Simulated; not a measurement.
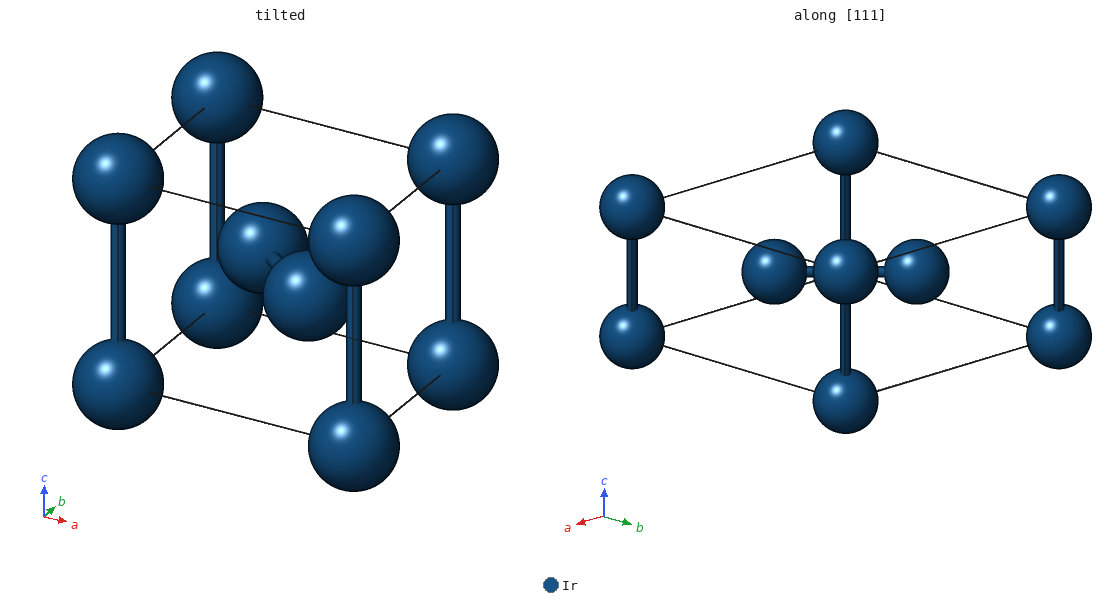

An orthographic ball-and-stick view of the structure, slightly off an axis and along [111]. The conventional unit cell is outlined; an atom on or near a face, edge or corner is repeated at each equivalent position. Cell: a = 4.381 Å, b = 4.381 Å, c = 2.698 Å, α = 90.00°, β = 90.00°, γ = 120.00°.

State composition, symmetry and coordination.

The element is iridium. The lattice is primitive hexagonal and the space group P6/mmm (No. 191). The prototype is ω phase (AlB₂-like). The cell holds three atoms. By contacts within bonding range, the coordination numbers are Ir 2 to 5 (mean 4.0). Some metal-metal contacts may not be counted.

Source of the structure: a textbook structure type filled with this element (whether it is the usual form wasn't checked). Atoms and cell were optimised with the program, DFT PBE, scalar-relativistic, plane waves, PAW.

The PBE cell relaxation behind this (3 atoms in its input) took 1.8 min of wall time on one thread (processor not recorded). The program was a development build.
